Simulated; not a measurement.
System: Mg (space group Im-3m).

How it was computed, with an electronic-structure code: plane-wave DFT, scalar-relativistic PAW made under PBE with cores redone for the functional, no dispersion; the given relaxed cell is scaled uniformly, energy at zero smearing counts from the unscaled cell, pressure at the given Fermi-Dirac smearing is positive in compression. All runs: no spin polarisation.

wave cutoff 420 eV; smearing width 0.1 eV; k mesh 14×14×14.

V(given) differs: BLYP 23.50 Å³/atom, PBEsol 22.48 Å³/atom.

What does the calculation give for the energy change per atom against V/V(given), with one curve for each functional? The cases: BLYP; PBEsol.

The fitted equilibrium volumes, smallest first, are PBEsol 22.48, BLYP 23.46 Å³/atom. The fitted bulk moduli, smallest first, are BLYP 30.0, PBEsol 36.8 GPa.

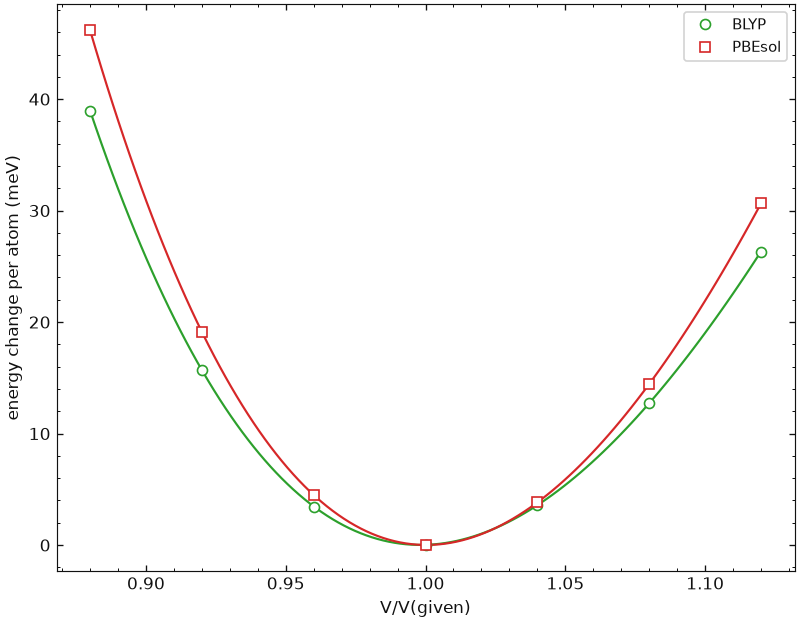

Run times: 14 timed runs behind this took 0.4 to 1.7 s of wall time each (median 0.88 s), on 2 threads of Intel Xeon 6975P-C (Granite Rapids) or Intel Xeon Platinum 8259CL (Skylake/Cascade Lake). The hosts were shared, so the times are rough. The program was a development build.
